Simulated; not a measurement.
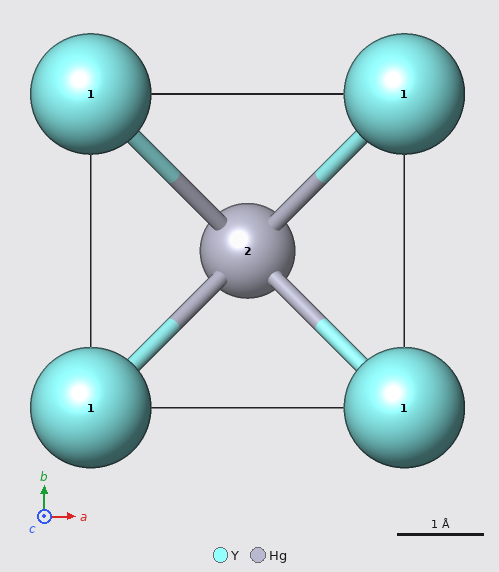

This is the input geometry for a relaxation of a crystal of YHg (a generated structure, set up in Pm-3m). A ball-and-stick model of the cell of the calculation, seen along the c axis.

All numbers below come from DFT PBE, scalar-relativistic, plane waves, PAW.

The input:
```yaml
crystal:
  lattice:
    - [3.6820017071, 0.0, 0.0]
    - [0.0, 3.6820017071, 0.0]
    - [0.0, 0.0, 3.6820017071]
  atoms:
    - { symbol: "Y", position: [0.0, 0.0, 0.0] }
    - { symbol: Hg, position: [0.5, 0.5, 0.5] }
basis:
  ecutwfc: 420
kpoints:
  mp_grid: { grid: [12, 12, 12] }
hamiltonian:
  xc: pbe
scf:
  occupations: { method: gaussian, width: 0.1 }
output:
  forces: true
  stress: true
  eigenvalues: true
relax:
  adjacent_minimum: "off"
  f_tol: 0.005
  max_steps: 80
  cell: { stress_tol: 0.05 }
```

Launched with:
```bash
dft run input.yaml --threads 2 --pin off --max-ram 5632MiB --backend cpu --events-out ev --progress --plain --runs-dir out
```

Q: What does the optimiser find from here?

A: After 3 accepted moves (4 points after the start) the energy has fallen by 7.4 meV per atom. All forces vanish by symmetry, so only the cell relaxes. The pressure goes from 2.61 to −0.01 GPa. At 1 point the geometry stayed and the basis and grid were re-selected for the new cell (energy shift of 0.2 meV per atom at most each time). The atoms keep their places relative to the cell (all moves are under 0.005 Å). The drawn cell changes as follows: a = b = c 3.682 → 3.727 Å (+1.2 %); the volume changes by +3.7 %. Some distances before and after: Y1–Hg2 3.189 → 3.228 Å. The space group stays Pm-3m (No. 221).

History of the run:

```
step  E − E(0), meV/atom  pressure, GPa  volume, Å³/atom                      note
   0                0.00           2.61           24.959                          
   1               -4.46          -1.40           26.483                          
   2               -7.18          -0.10           25.930                          
   3               -7.20           0.00           25.894                          
   4               -7.35          -0.01           25.894  same geometry, new basis
```

The structure at the end:

```xyz
2
Lattice="3.7274 0.0000 0.0000 0.0000 3.7274 0.0000 0.0000 0.0000 3.7274" Properties=species:S:1:pos:R:3 pbc="T T T"
Y     0.0000    0.0000    0.0000
Hg    1.8637    1.8637    1.8637
```

After the run, drawn alike:

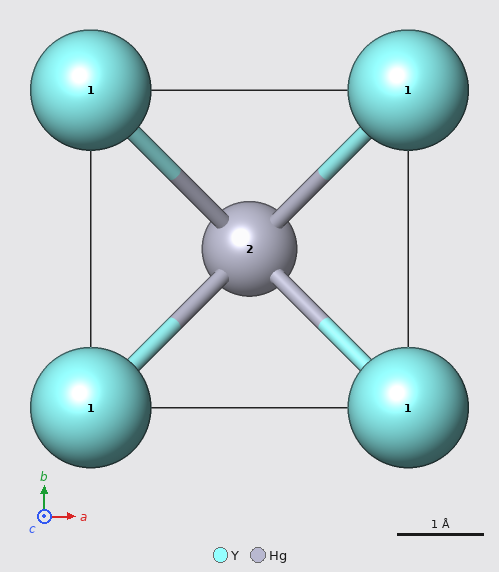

The PBE cell relaxation behind this (2 atoms in its input) took 12 s of wall time on 2 threads of Arm Neoverse V1, with a peak memory of 0.38 GiB. The host was shared with other jobs. The program was a development build.
